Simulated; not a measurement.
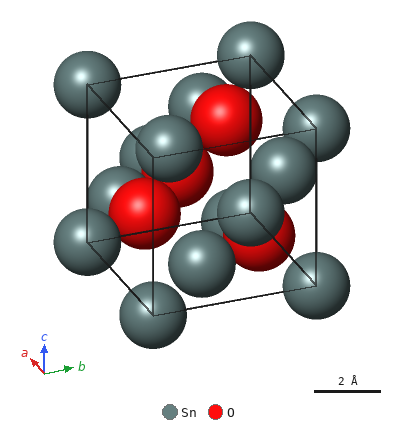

The figure gives a space-filling picture of the atoms, viewed from a general direction. The parallelepiped is the conventional unit cell.

SnO, space group F-43m (No. 216), a = 5.42 Å, b = 5.42 Å, c = 5.42 Å, α = 90.00°, β = 90.00°, γ = 90.00°.

Setup: DFT, HSE06, plane waves, PAW; a kinetic-energy cutoff of 420 eV, k-points about 0.33 Å⁻¹ apart, Fermi-Dirac smearing of 0.02 eV, no spin polarisation.

### Is it conducting or gapped at this level?

No gap: in this calculation bands cross the Fermi level.

### Would the cell expand or shrink if it could?

The computed pressure is 0.3 GPa (compressed: it would expand).

It derives from a structure type filled with these elements by a generator (whether the compound takes this form wasn't checked). Earlier steps of the study may have refined or changed the cell and positions. An electronic-structure calculation with the program was run on it.

Cost: the HSE06 single point behind this (2 atoms in its input) took 4.1 min of wall time on 2 threads (processor not recorded). Command: `dft run input.yaml --threads 2 --pin off --max-ram 2211MiB --backend cpu --events-out ev --progress --plain --runs-dir out`. The program was a development build.
